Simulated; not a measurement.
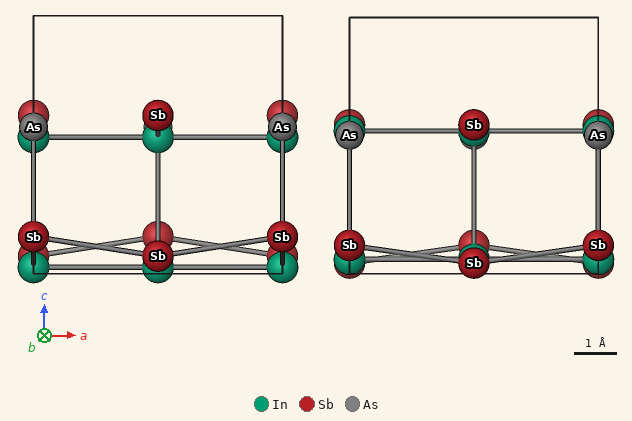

Two geometries of crystalline In4Sb3As (a generated structure, set up in Cmm2), drawn at one scale. One is the start of a relaxation, the other its converged end. A ball-and-stick model of the conventional cell (2 times the calculation's cell), seen along the b axis. Lengths and directions refer to the drawn axes.

Theory: DFT PBE, scalar-relativistic, plane waves, PAW. (plane-wave cutoff 420 eV; k-point mesh 8 × 8 × 6; occupations gaussian; smearing width 0.1 eV; no spin polarisation; cell and atoms relaxed; force threshold 0.01 eV/Å; at most 80 steps)

Which one is relaxed?

The right one is the relaxed one. A Sb atom moves most relative to the cell: 0.21 Å along −c. By element the largest moves are Sb 0.21 Å, In 0.20 Å, As 0.18 Å. Cell: a 6.051 → 6.049 Å (0.0 %), b 12.145 → 12.297 Å (+1.3 %), c 6.274 → 6.228 Å (−0.7 %). Volume +0.5 %. Near-neighbour distances that change, for instance: In–In 3.164 → 3.123 Å, Sb–Sb 2.854 → 2.869 Å, As–In 2.936 → 2.950 Å, In–Sb 3.191 → 3.204 Å. Among the angles between lasting bonds that change: In–Sb–In 152.1° → 167.4°, Sb–In–Sb 161.0° → 175.4°, Sb–In–As 165.6° → 179.4°. The space group stays Cmm2 (No. 35). After 4 accepted moves (5 points after the start) the energy has fallen by 3.3 meV per atom. Largest force component: 0.11 eV/Å at the start, 0.0068 eV/Å at the end. Pressure: 0.21 GPa at the start and 0.00 GPa at the end. At 1 point the geometry stayed and the basis and grid were re-selected for the new cell (energy shift of less than 0.05 meV per atom at most each time).

Time and hardware: the PBE cell relaxation behind this (8 atoms in its input) took 24 min on one thread of Intel Xeon at 2.5 GHz (Skylake/Cascade Lake), with a peak memory of 1.2 GiB. Launch command: `dft run input.yaml --threads 1 --pin off --max-ram 2560MiB --backend cpu --events-out ev --progress --plain --runs-dir out`. The host was shared, so the time is rough. The program was a development build.
